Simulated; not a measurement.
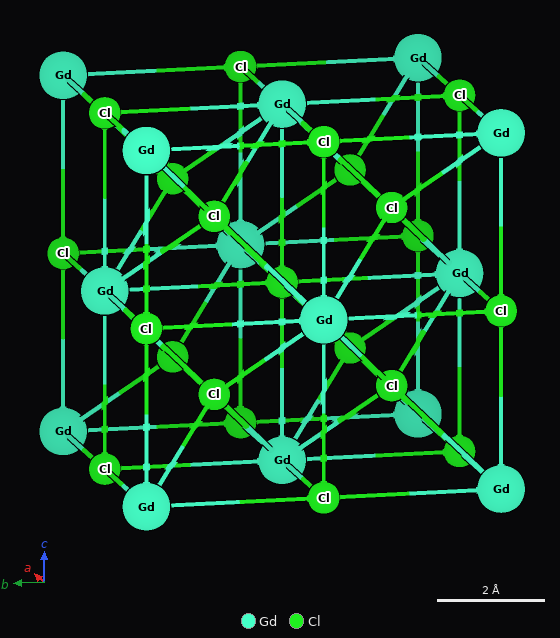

The starting point is a crystal of GdCl3 (built on the BiF3 type). A ball-and-stick model of the conventional cell (4 times the calculation's cell), seen from a free direction. Lengths and directions refer to the drawn axes.

These are results of an electronic-structure code, DFT PBEsol, scalar-relativistic, plane waves, PAW, not measurements. (plane-wave cutoff 420 eV; k-point mesh 8 × 8 × 8; occupations gaussian; smearing width 0.05 eV; collinear spin)

The variant: The cell is strained by +1.0 % along [1 1 0], −1.0 % along [1 −1 0], none along the third axis (volume 0.0 %), the atoms keeping their fractional coordinates. No relaxation follows.

Input
```yaml
crystal:
  lattice:
    - [0.0342180748, 3.4218074812, 3.4218074812]
    - [3.4218074812, 0.0342180748, 3.4218074812]
    - [3.456025556, 3.456025556, 0.0]
  atoms:
    - { symbol: Gd, position: [0.0, 0.0, 0.0], spin: 7.58 }
    - { symbol: Cl, position: [0.5, 0.5, 0.5] }
    - { symbol: Cl, position: [0.25, 0.25, 0.25] }
    - { symbol: Cl, position: [0.75, 0.75, 0.75] }
basis:
  ecutwfc: 420
  ecutrho_ratio: 4
kpoints:
  mp_grid: { grid: [8, 8, 8] }
hamiltonian:
  xc: pbesol
scf:
  occupations: { method: gaussian, width: 0.05 }
output:
  forces: true
  stress: true
  eigenvalues: true
  populations: true
magnetization:
  spin_polarized: true
```

### What does the calculation give for the changed structure?

The energy rises by 1.2 meV per atom. The pressure goes from 0.0 to 0.0 GPa. The principal stresses (compression positive) are 1.0 GPa along [1 −1 0], 0.1 GPa along c, −0.9 GPa along [1 1 0]. The largest forces, 0.099 eV/Å, act on Cl3 and Cl4; on Cl3 it points along +c. The absolute magnetisation stays at 7.00 μB per cell. Among the bonded contacts that change: Cl–Gd 2.963 → 2.944 to 2.983 Å. The space group (tolerance 0.01 Å) goes from Fm-3m (No. 225) to Immm (No. 71).

Wall time of the runs with 4 atoms in the input: PBEsol single point, 23 s; PBEsol elastic-constant run, 97 s. They ran on 4 threads (processor not recorded). The times give a sense of scale, and aren't a controlled comparison. The program was a development build.
